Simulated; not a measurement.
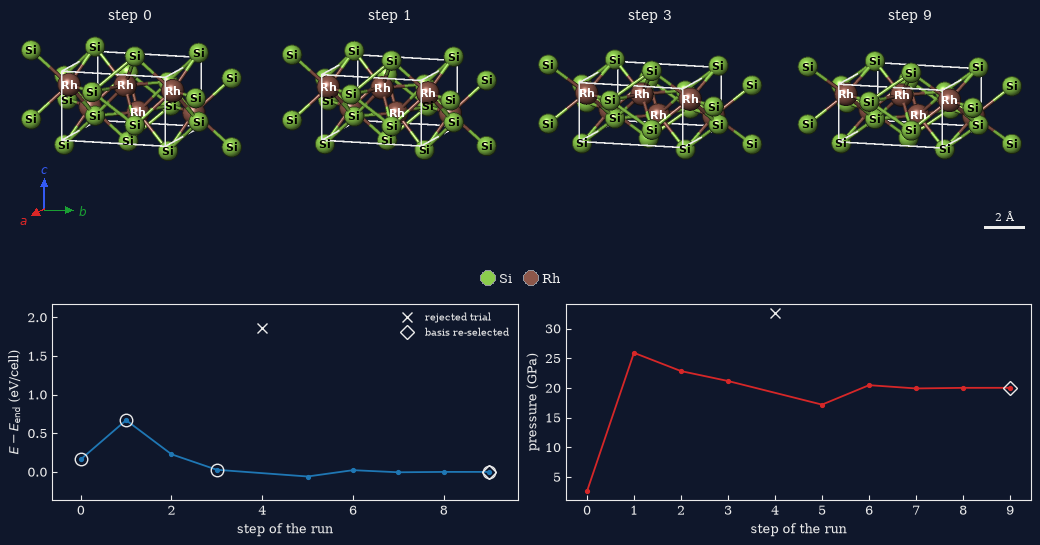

Frames of a relaxation of crystalline SiRh (a generated structure, set up in Pnma), marked on the history of the run. A ball-and-stick model of the cell of the calculation, seen slightly off an axis.

The start is a swapped structure.

The calculation used an electronic-structure code, DFT, PAW plane waves, r2SCAN. Set-up: plane-wave cutoff 500 eV; k-point mesh 4 × 5 × 7; occupations fermi dirac; smearing width 0.1 eV; no spin polarisation; cell and atoms relaxed; force threshold 0.03 eV/Å; at most 80 steps.

Question: Describe the path.

Answer: The largest moves relative to the cell, 0.19 Å, are those of Si atoms. By element the largest moves are Si 0.19 Å, Rh 0.07 Å. The volume changes by −9.3 %, with a 5.790 → 6.291 Å (+8.7 %), b 5.458 → 5.450 Å (−0.1 %), c 3.510 → 2.935 Å (−16.4 %). Among the contacts that change: Si–Si 3.510 → 2.935 Å, Si–Si 2.782 → 2.561 Å, Rh–Si 2.583 → 2.433 Å, Rh–Rh 2.835 → 2.913 Å. Among the angles between lasting bonds that change: Si–Rh–Si 95.1° → 76.5°, Si–Rh–Si 84.6° → 100.3°, Si–Rh–Si 85.6° → 74.2°. The space group stays Pnma (No. 62). After 7 accepted moves (9 points after the start) the energy has fallen by 0.162 eV per cell of the calculation. With the target pressure of 20 GPa, the enthalpy E + pV changes by −1.447 eV per cell of the calculation. The largest force component goes from 0.85 to 0.002 eV/Å. Pressure: 2.57 GPa at the start and 20.02 GPa at the end. The line search rejected the trial step at point 4 of the run, counted from 0. The SCF was repeated once at an unchanged geometry on a basis and grid sized afresh for the cell, which shifted the energy by 0.1 meV per cell of the calculation at most. The run took 4.3 min on 2 threads of Arm Neoverse V1, on a shared host, peak memory 0.71 GiB. Energy changes below include the shifts from bases selected anew. From step 0 to 1: Rh atoms move most (0.04 Å), volume −8.4 %, energy +0.507 eV per cell of the calculation. From step 1 to 3: Si atoms move most (0.14 Å), volume −0.5 %, energy −0.642 eV per cell of the calculation. From step 3 to 9: Si atoms move most (0.02 Å), volume −0.4 %, energy −27.3 meV per cell of the calculation.

| step | E − E(0), meV/atom | largest force component, eV/Å | pressure, GPa | volume, Å³/atom | note |
| --- | --- | --- | --- | --- | --- |
| 0 | 0.00 | 0.8482 | 2.57 | 13.865 |  |
| 1 | 63.37 | 0.3155 | 25.91 | 12.695 |  |
| 2 | 8.21 | 0.3634 | 22.84 | 12.722 |  |
| 3 | -16.89 | 0.6624 | 21.17 | 12.626 |  |
| 4 | 213.21 | 2.4232 | 32.67 | 12.023 | rejected |
| 5 | -27.74 | 0.3478 | 17.19 | 12.674 |  |
| 6 | -17.49 | 0.1153 | 20.47 | 12.558 |  |
| 7 | -20.91 | 0.0090 | 19.91 | 12.583 |  |
| 8 | -20.31 | 0.0021 | 20.02 | 12.578 |  |
| 9 | -20.30 | 0.0020 | 20.02 | 12.578 | same geometry, new basis |
